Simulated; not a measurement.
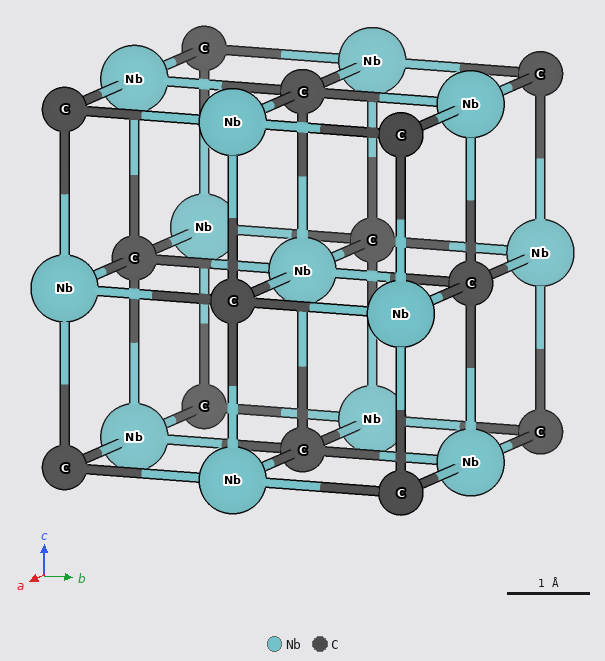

Normal modes of crystalline NbC (a generated structure), space group Fm-3m (No. 225), at the zone centre. The picture is a ball-and-stick view of the conventional cell (4 times the calculation's cell), seen slightly off an axis. Lengths and directions refer to the drawn axes.

Computed with DFT PBE, scalar-relativistic, plane waves, PAW. Settings: plane-wave cutoff 420 eV; k-point mesh 24 × 24 × 24; occupations fermi dirac; smearing width 0.15 eV; no spin polarisation.

The frequencies depend somewhat on the k-mesh and the smearing.

### Which optical modes does it have, at what frequencies, and is it stable there?

The calculation's cell holds 2 atoms, so there are 3 optical modes, in 1 level. The optical modes span T₁u. No level is unstable.

```tsv
level	symmetry	frequency (cm⁻¹)	activity
1	T₁u	514	infrared-active
```

In this calculation the crystal has no gap, so free carriers would screen its infrared response.

The displacement patterns (one member of each degenerate set):

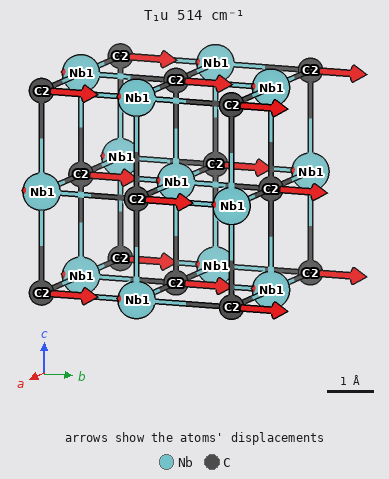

Cost: the PBE phonon run behind this took 95 s of wall time on one thread of Arm Neoverse V1, with a peak memory of 1.2 GiB. Command: `dft run input.yaml --threads 1 --pin off --max-ram 2560MiB --backend cpu --events-out ev --progress --plain --runs-dir out`. The host was shared, and the program was a development build.
